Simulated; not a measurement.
**Run report: WS2, geometry relaxation (part 1 of 2)**

The run: geometry relaxation of WS2 (P-3m1, 6 atoms in the cell). Method and program: DFT PBE, scalar-relativistic, plane waves, PAW, no spin polarisation.

The structure was made by a generator, so it may or may not be a known phase.

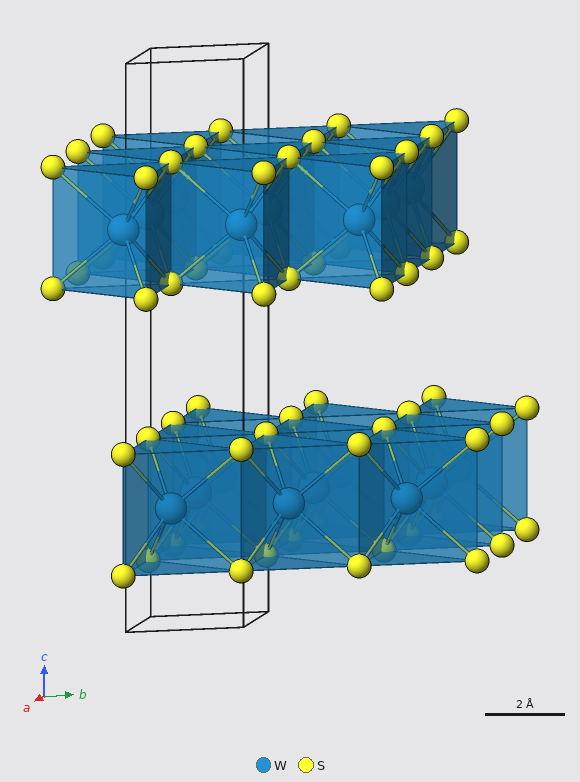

Figure 1. The input geometry (polyhedral view of the cell of the calculation, repeated 3 × 3 × 1, seen slightly off an axis; polyhedra are completed across the faces of the cell). An atom can appear more than once, as a periodic image.

The input
```yaml
crystal:
  lattice:
    - [3.1855605633, 0.0, 0.0]
    - [-1.5927802817, 2.7587763731, 0.0]
    - [0.0, 0.0, 14.6934855453]
  atoms:
    - { symbol: W, position: [0.3333333333, 0.6666666667, 0.2488353841] }
    - { symbol: W, position: [0.6666666667, 0.3333333333, 0.7511646159] }
    - { symbol: S, position: [0.3333333333, 0.6666666667, 0.6441817004] }
    - { symbol: S, position: [0.6666666667, 0.3333333333, 0.1419262088] }
    - { symbol: S, position: [0.3333333333, 0.6666666667, 0.8580737912] }
    - { symbol: S, position: [0.6666666667, 0.3333333333, 0.3558182996] }
basis:
  ecutwfc: 420
kpoints:
  mp_grid: { grid: [12, 12, 2] }
hamiltonian:
  xc: pbe
scf:
  occupations: { method: gaussian, width: 0.02 }
output:
  forces: true
  stress: true
  eigenvalues: true
  write_density: true
  write_potential: true
  elf: true
  volumetric_format: npy
relax:
  adjacent_minimum: "off"
  f_tol: 0.01
  max_steps: 80
  cell: { stress_tol: 0.05 }
```

Run on 1 thread of Intel Xeon @ 2.50GHz (Skylake/Cascade Lake), 189 GiB of memory available, shared host.

Launch command:
```bash
dft run input.yaml --threads 1 --pin off --max-ram 2560MiB --backend cpu --events-out ev --progress --plain --runs-dir out
```

The program's output
```
Engine: dft, x86_64-unknown-linux-gnu
Pseudopotentials: kind: paw
Pseudopotential: W, paw, valence charge 14, recommended cutoff 420 eV (normal), W.paw
Pseudopotential: S, paw, valence charge 6, recommended cutoff 420 eV (normal), S.paw
Functional definition: PBE
  parameter kappa = 0.804
  parameter beta = 0.06672455060314922
  exchange = pbe_x(kappa = kappa, mu = beta*pi^2/3)
  correlation = pbe_c(beta = beta)
Crystal: 6 atoms, lattice volume = 129.130 Å³
Basis set: ecut = 420 eV, 2545 PW (Γ), exchange–correlation on 48×48×200 points (8 copies of the dense FFT grid, shifted against one another)
Bands: 32, of which v1, the nominal top of the filled ones, is band 26 counted from 1 (25 counted from 0)
Symmetry: 12 space group operations
Space group: P-3m1 (ITA 164), of the structure as read, at distance tolerance 5.1e-5 Å
k-points: 38 of 288
Non-local potential: W, projectors of the file, l = 0: 3, l = 1: 2, l = 2: 2, l = 3: 1
Non-local potential: S, projectors of the file, l = 0: 2, l = 1: 2, l = 2: 2
PAW form: soft (Blöchl's): semilocal exchange-correlation on the pseudo side does not see the compensation charge
PAW one-centre angular grid: W, 590 points (default); XC on 64 Gauss nodes
PAW one-centre angular grid: S, 110 points (default); XC on 64 Gauss nodes
Initial density: superposition of atomic densities (neutral atoms: chi_scale 0, normalization atom), corrected by the library's trained network
Initial wavefunctions: pseudopotential atomic-orbital guess
Functional: x = pbe(κ = 0.804, μ = 0.2195149727645171), c = pbe(β = 0.06672455060314922)
SCF iter   1: F=—  HF=-24382.878260 eV  |F-HF|=—  |Δ(HF+E_count)|=         —  Δρ=5.39e-3  dr2=5.79e-2  ethr=1.77e-3  ⟨swp⟩=7.3  Hψ=5855  notcnv=0
preconditioner: auto → Resta (q_TF=auto, 2.345 Å⁻¹)  ε∞=6.6  [insulator: Δε(μ)=1.566 eV  Ē_g=8.275 eV  σ=0.020 eV  W_gap=1.00  n_scr=28 (ndim 8)  ℏωp=19.6 eV  f_vac=0.178  D(μ)=0.00/eV (n_scr^D=0)  ε∞_Penn≈6.6]
SCF iter   2: F=—  HF=-24382.878537 eV  |F-HF|=—  |Δ(HF+E_count)|=   2.78e-4  Δρ=2.73e-3  dr2=5.47e-3  ethr=1.11e-4  ⟨swp⟩=2.4  Hψ=2058  notcnv=0  defer=60
SCF iter   3: F=—  HF=-24382.881517 eV  |F-HF|=—  |Δ(HF+E_count)|=   2.98e-3  Δρ=1.33e-3  dr2=1.85e-3  ethr=1.05e-5  ⟨swp⟩=2.2  Hψ=1832  notcnv=0  defer=60
SCF iter   4: F=—  HF=-24382.882700 eV  |F-HF|=—  |Δ(HF+E_count)|=   1.18e-3  Δρ=1.80e-4  dr2=9.16e-5  ethr=3.55e-6  ⟨swp⟩=2.0  Hψ=1816  notcnv=0  defer=60
SCF iter   5: F=—  HF=-24382.882687 eV  |F-HF|=—  |Δ(HF+E_count)|=   1.29e-5  Δρ=6.45e-5  dr2=1.78e-5  ethr=1.76e-7  ⟨swp⟩=2.0  Hψ=1827  notcnv=0  defer=60
SCF iter   6: F=—  HF=-24382.882690 eV  |F-HF|=—  |Δ(HF+E_count)|=   2.72e-6  Δρ=2.82e-5  dr2=3.20e-6  ethr=3.42e-8  ⟨swp⟩=2.0  Hψ=1683  notcnv=0  defer=60
SCF iter   7: F=—  HF=-24382.882691 eV  |F-HF|=—  |Δ(HF+E_count)|=   1.73e-6  Δρ=1.69e-5  dr2=2.23e-6  ethr=6.16e-9  ⟨swp⟩=2.0  Hψ=1692  notcnv=0  defer=60
SCF iter   8: F=-24382.882691 eV  HF=-24382.882691 eV  |F-HF|=3.69e-8  |Δ(HF+E_count)|=   1.32e-7  Δρ=4.28e-6  dr2=3.11e-8  ethr=1.92e-10  ⟨swp⟩=13.8  Hψ=10060  notcnv=0
SCF 1 converged in 8 iterations: F = -24382.882691 eV  dr2 = 3.11e-8
  greatest PAW one-centre occupation: 1.000 electrons in one spin orbital (limit 2), on the W atom at site 1 (counted from 0), in its partial waves of l = 0
relax step   1: F+E_penalty+E_count = -24382.88269136 eV  Δ(F+E_penalty+E_count) = +0.000e0 eV  max|allowed force component| = 1.757e-2 eV/Å  Δτ_max = 0.0000 Å  P = +0.159 GPa  Ω = 129.130 Å³  (8 SCF iters, dr2 threshold 1.00e-7 eV, accepted)
Crystal: 6 atoms, lattice volume = 129.694 Å³
Basis set: ecut = 420 eV, 2593 PW (Γ), exchange–correlation on 48×48×200 points (8 copies of the dense FFT grid, shifted against one another)
Initial density: handed on by an earlier stage of this run
Initial wavefunctions: those handed on with the density
iter 1 solved again at ethr=1.50e-6 eV; its pass at ethr=3.10e-3 eV (dr2=7.80e-4 eV) is discarded
SCF iter   1: F=—  HF=-24382.882666 eV  |F-HF|=—  |Δ(HF+E_count)|=         —  Δρ=5.04e-4  dr2=6.96e-4  ethr=1.50e-6  ⟨swp⟩=2.0  Hψ=6324  notcnv=0
preconditioner: auto → Resta (q_TF=auto, 2.343 Å⁻¹)  ε∞=6.6  [insulator: Δε(μ)=1.582 eV  Ē_g=8.295 eV  σ=0.020 eV  W_gap=1.00  n_scr=28 (ndim 8)  ℏωp=19.6 eV  f_vac=0.177  D(μ)=0.00/eV (n_scr^D=0)  ε∞_Penn≈6.6]
SCF iter   2: F=—  HF=-24382.882574 eV  |F-HF|=—  |Δ(HF+E_count)|=   9.16e-5  Δρ=2.59e-4  dr2=9.58e-5  ethr=1.34e-6  ⟨swp⟩=2.1  Hψ=1501  notcnv=0
SCF iter   3: F=—  HF=-24382.882498 eV  |F-HF|=—  |Δ(HF+E_count)|=   7.63e-5  Δρ=1.10e-4  dr2=3.05e-5  ethr=1.84e-7  ⟨swp⟩=2.4  Hψ=1841  notcnv=0
SCF iter   4: F=—  HF=-24382.882492 eV  |F-HF|=—  |Δ(HF+E_count)|=   5.98e-6  Δρ=2.68e-5  dr2=2.22e-6  ethr=5.86e-8  ⟨swp⟩=2.1  Hψ=1610  notcnv=0
SCF iter   5: F=—  HF=-24382.882492 eV  |F-HF|=—  |Δ(HF+E_count)|=   2.53e-7  Δρ=1.32e-5  dr2=7.37e-7  ethr=4.27e-9  ⟨swp⟩=2.0  Hψ=1841  notcnv=0
SCF iter   6: F=—  HF=-24382.882492 eV  |F-HF|=—  |Δ(HF+E_count)|=   5.15e-8  Δρ=5.62e-6  dr2=1.12e-7  ethr=1.42e-9  ⟨swp⟩=2.0  Hψ=1581  notcnv=0
SCF iter   7: F=-24382.882493 eV  HF=-24382.882493 eV  |F-HF|=6.54e-9  |Δ(HF+E_count)|=   5.99e-8  Δρ=1.56e-6  dr2=6.78e-9  ethr=1.81e-10  ⟨swp⟩=10.5  Hψ=8491  notcnv=0
SCF 2 converged in 7 iterations: F = -24382.882493 eV  dr2 = 6.78e-9
relax step   2: F+E_penalty+E_count = -24382.88249252 eV  Δ(F+E_penalty+E_count) = +1.988e-4 eV  max|allowed force component| = 1.764e-2 eV/Å  Δτ_max = 0.0069 Å  P = -0.102 GPa  Ω = 129.694 Å³  energy of the carried Pulay correction = -8.088e-5 eV  (7 SCF iters, dr2 threshold 9.39e-8 eV, rejected (line search))
Crystal: 6 atoms, lattice volume = 129.416 Å³
Basis set: ecut = 420 eV, 2569 PW (Γ), exchange–correlation on 48×48×200 points (8 copies of the dense FFT grid, shifted against one another)
iter 1 solved again at ethr=4.26e-7 eV; its pass at ethr=3.10e-3 eV (dr2=2.22e-4 eV) is discarded
SCF iter   1: F=—  HF=-24382.882864 eV  |F-HF|=—  |Δ(HF+E_count)|=         —  Δρ=2.53e-4  dr2=1.92e-4  ethr=4.26e-7  ⟨swp⟩=2.9  Hψ=6449  notcnv=0
preconditioner: auto → Resta (q_TF=auto, 2.344 Å⁻¹)  ε∞=6.6  [insulator: Δε(μ)=1.605 eV  Ē_g=8.300 eV  σ=0.020 eV  W_gap=1.00  n_scr=28 (ndim 8)  ℏωp=19.6 eV  f_vac=0.176  D(μ)=0.00/eV (n_scr^D=0)  ε∞_Penn≈6.6]
SCF iter   2: F=—  HF=-24382.882841 eV  |F-HF|=—  |Δ(HF+E_count)|=   2.36e-5  Δρ=1.33e-4  dr2=2.64e-5  ethr=3.70e-7  ⟨swp⟩=2.3  Hψ=1554  notcnv=0
SCF iter   3: F=—  HF=-24382.882785 eV  |F-HF|=—  |Δ(HF+E_count)|=   5.51e-5  Δρ=5.54e-5  dr2=8.49e-6  ethr=5.08e-8  ⟨swp⟩=2.3  Hψ=1799  notcnv=0
SCF iter   4: F=—  HF=-24382.882781 eV  |F-HF|=—  |Δ(HF+E_count)|=   4.93e-6  Δρ=1.40e-5  dr2=5.93e-7  ethr=1.63e-8  ⟨swp⟩=2.1  Hψ=1641  notcnv=0
SCF iter   5: F=—  HF=-24382.882783 eV  |F-HF|=—  |Δ(HF+E_count)|=   2.38e-6  Δρ=6.46e-6  dr2=1.75e-7  ethr=1.14e-9  ⟨swp⟩=2.1  Hψ=1892  notcnv=0
SCF iter   6: F=—  HF=-24382.882783 eV  |F-HF|=—  |Δ(HF+E_count)|=   1.65e-8  Δρ=2.85e-6  dr2=3.43e-8  ethr=3.37e-10  ⟨swp⟩=2.0  Hψ=1573  notcnv=0
SCF iter   7: F=—  HF=-24382.882783 eV  |F-HF|=—  |Δ(HF+E_count)|=   1.38e-8  Δρ=8.54e-7  dr2=2.45e-9  ethr=6.59e-11  ⟨swp⟩=2.1  Hψ=1641  notcnv=0
SCF iter   8: F=-24382.882783 eV  HF=-24382.882783 eV  |F-HF|=7.28e-11  |Δ(HF+E_count)|=   2.30e-9  Δρ=1.63e-7  dr2=5.70e-11  ethr=1.00e-12  ⟨swp⟩=6.7  Hψ=7561  notcnv=0
SCF 3 converged in 8 iterations: F = -24382.882783 eV  dr2 = 5.70e-11
relax step   3: F+E_penalty+E_count = -24382.88278294 eV  Δ(F+E_penalty+E_count) = -9.159e-5 eV  max|allowed force component| = 3.938e-3 eV/Å  Δτ_max = 0.0035 Å  P = +0.020 GPa  Ω = 129.416 Å³  energy of the carried Pulay correction = -4.112e-5 eV  (8 SCF iters, accepted)
Initial wavefunctions: pseudopotential atomic-orbital guess (no wavefunctions were taken with the density)
iter 1 solved again at ethr=4.09e-7 eV; its pass at ethr=3.10e-3 eV (dr2=2.13e-4 eV) is discarded
SCF iter   1: F=—  HF=-24382.882852 eV  |F-HF|=—  |Δ(HF+E_count)|=         —  Δρ=1.84e-5  dr2=1.17e-8  ethr=4.09e-7  ⟨swp⟩=4.1  Hψ=9344  notcnv=0
eigensolver tolerance schedule: the retry pair's looser diagonalisation over-reported the residual by 18139.72 of it (diagonalisation noise at an unbounded share of the residual, at the tolerance the schedule requests for it); recorded, not acted on — ethr = c·dr2/N_el stays at c = 1.0e-1
preconditioner: auto → Resta (q_TF=auto, 2.344 Å⁻¹)  ε∞=6.6  [insulator: Δε(μ)=1.608 eV  Ē_g=8.301 eV  σ=0.020 eV  W_gap=1.00  n_scr=28 (ndim 8)  ℏωp=19.6 eV  f_vac=0.176  D(μ)=0.00/eV (n_scr^D=0)  ε∞_Penn≈6.6]
SCF iter   2: F=—  HF=-24382.882818 eV  |F-HF|=—  |Δ(HF+E_count)|=   3.37e-5  Δρ=9.33e-6  dr2=3.34e-9  ethr=2.25e-11  ⟨swp⟩=4.2  Hψ=3544  notcnv=0
SCF iter   3: F=—  HF=-24382.882824 eV  |F-HF|=—  |Δ(HF+E_count)|=   5.20e-6  Δρ=1.78e-6  dr2=1.04e-9  ethr=6.42e-12  ⟨swp⟩=2.1  Hψ=1780  notcnv=0
SCF iter   4: F=-24382.882824 eV  HF=-24382.882824 eV  |F-HF|=7.97e-10  |Δ(HF+E_count)|=   1.79e-7  Δρ=1.73e-7  dr2=1.26e-11  ethr=1.00e-12  ⟨swp⟩=6.4  Hψ=7308  notcnv=0
SCF 4 converged in 4 iterations: F = -24382.882824 eV  dr2 = 1.26e-11
relax step   4: F+E_penalty+E_count = -24382.88282376 eV  Δ(F+E_penalty+E_count) = -4.082e-5 eV  max|allowed force component| = 3.927e-3 eV/Å  Δτ_max = 0.0000 Å  P = +0.020 GPa  Ω = 129.416 Å³  stress off target by 4.56e-2 GPa  SCF on the basis re-selected at this cell (its energy is not comparable with the rows above)  (4 SCF iters)
```

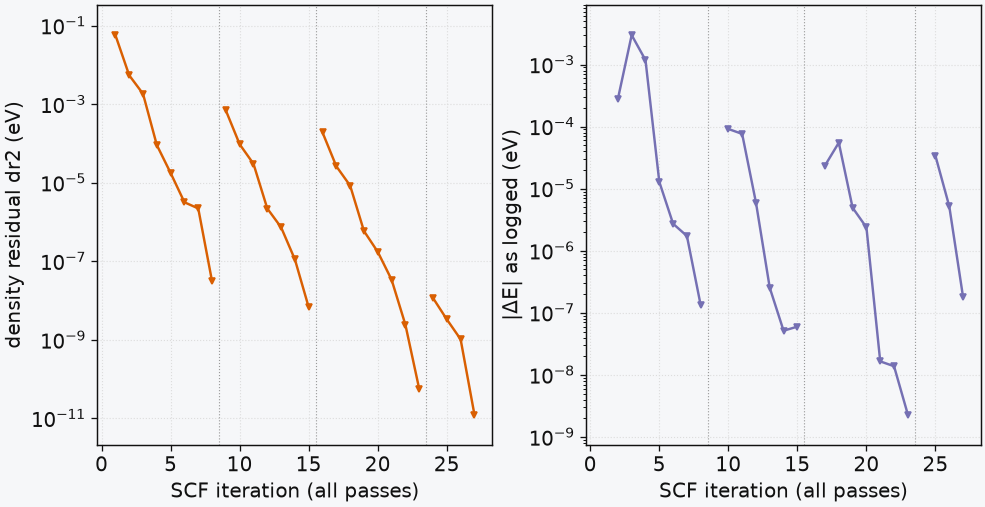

Figure 2. Convergence of the self-consistent field: density residual dr2 and size of the energy change against the SCF iteration. The dotted lines part the SCF passes of the relaxation: geometry steps, rejected trials and re-solves on a re-selected basis. The passes take 8, 7, 8 and 4 iterations.

Run time: the PBE cell relaxation behind this (6 atoms in its input) took 81 s of wall time on one thread of Intel Xeon at 2.5 GHz (Skylake/Cascade Lake). The machine was shared, so the time is rough. The program was a development build.
